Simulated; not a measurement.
## Electronic structure of DyS in real space

Input

```
crystal:
  lattice:
    - [0.0, 2.8095570157, 2.8095570157]
    - [2.8095570157, 0.0, 2.8095570157]
    - [2.8095570157, 2.8095570157, 0.0]
  atoms:
    - { symbol: Dy, position: [0.5, 0.5, 0.5], spin: 4.88 }
    - { symbol: S, position: [0.0, 0.0, 0.0] }
basis:
  ecutwfc: 420
  ecutrho_ratio: 4
kpoints:
  mp_grid: { grid: [10, 10, 10] }
  band_path:
    path:
      - [[0.0, 0.0, 0.0], [0.5, 0.0, 0.5], [0.625, 0.25, 0.625]]
      - [[0.375, 0.375, 0.75], [0.0, 0.0, 0.0], [0.5, 0.5, 0.5], [0.5, 0.25, 0.75], [0.5, 0.0, 0.5]]
    npoints: 14
hamiltonian:
  xc: pbe
scf:
  occupations: { method: gaussian, width: 0.05 }
  lower_state_search: "off"
  n_extra_bands: 15
output:
  forces: true
  stress: true
  eigenvalues: true
  populations: true
  hubbard: { sites: [{ species: Dy, l: f }] }
  dos: { projected: true, de: 0.02 }
  bader: true
  write_density: true
  write_potential: true
  elf: true
  volumetric_format: npy
magnetization:
  spin_polarized: true
checkpoint:
  read: start.run
  write: ck
  compress: false
  write_wavefunctions: false
  write_every: 100000
```

Run with:

```sh
dft run input.yaml --threads 2 --pin off --max-ram 2662MiB --backend cpu --events-out ev --progress --plain --runs-dir out
```

Below, planes, directions and counts refer to the conventional cell (a = 5.62 Å, b = 5.62 Å, c = 5.62 Å, α = 90.00°, β = 90.00°, γ = 90.00°).

Space group Fm-3m; started from the rocksalt prototype, which need not be the ambient phase; the SCF solution may not be the lowest one; no Hubbard U on the f states and no spin–orbit coupling; spin-polarised.

Computed with DFT PBE, scalar-relativistic, plane waves, PAW.

The density is the valence pseudo-density of a PAW calculation; it isn't the true density close to the nuclei.

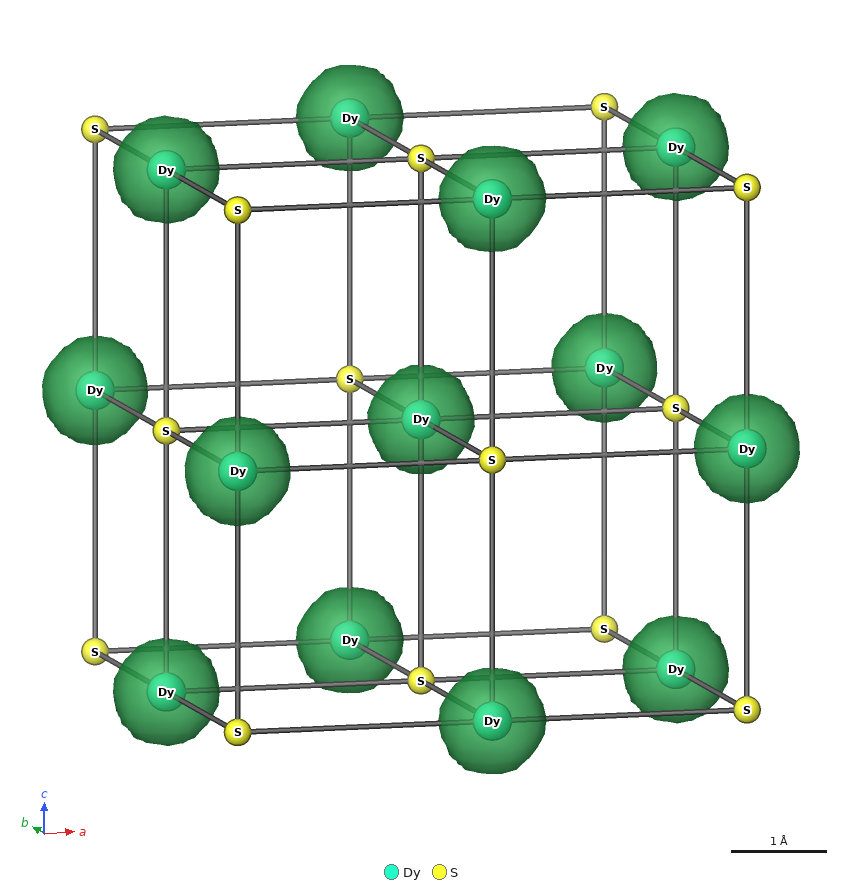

Figure 1. Isosurfaces of the spin density (up minus down) at +1.5 (green) and −1.5 e/Å³ (red), seen slightly off an axis. Sticks mark near contacts.

Where is the spin, and how is it ordered?

The largest spin moments sit on Dy: +4.4 μB (×4) in one cell of 8 atoms: parallel main moments, as the calculation's own cell holds one site of this kind. The cell of the calculation (2 atoms) carries 4.4 μB of net spin moment. Only one sign reaches the isovalue.

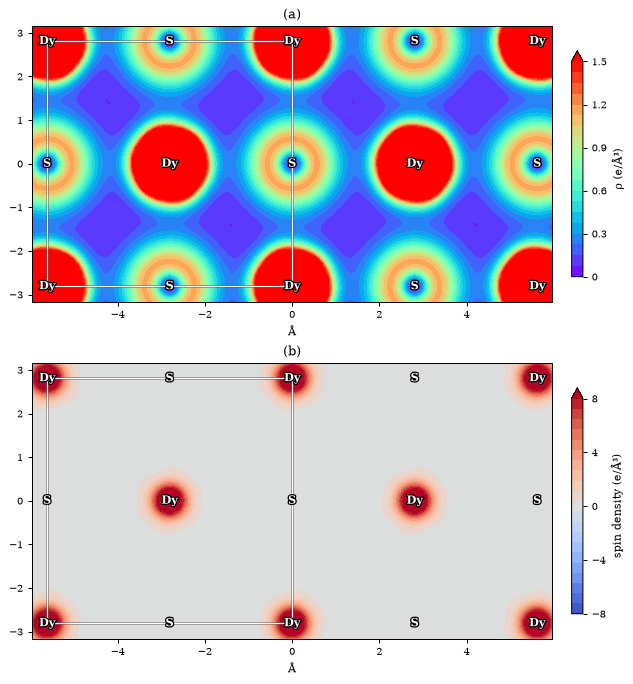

Figure 2. (a) valence pseudo-density; (b) magnetisation density (up minus down) on the (001) plane of the conventional cell.

Interpret the plot.

- Atoms in the plane: Dy and S.
- Dy–S (2.81 Å): ρ is about 0.25 e/Å³ halfway.
- Between the atoms the lowest density in this plane is 0.07 e/Å³.

What Bader charges does the calculation give?

Electrons move from Dy towards S. Bader charges: Dy +1.50 and S −1.50 e.

Time and hardware: the run behind this (2 atoms in its input, 3 SCF iterations) took 17 s on 2 threads of Arm Neoverse V2, with a peak memory of 0.55 GiB. The host was shared, so the time is rough. The program was a development build.
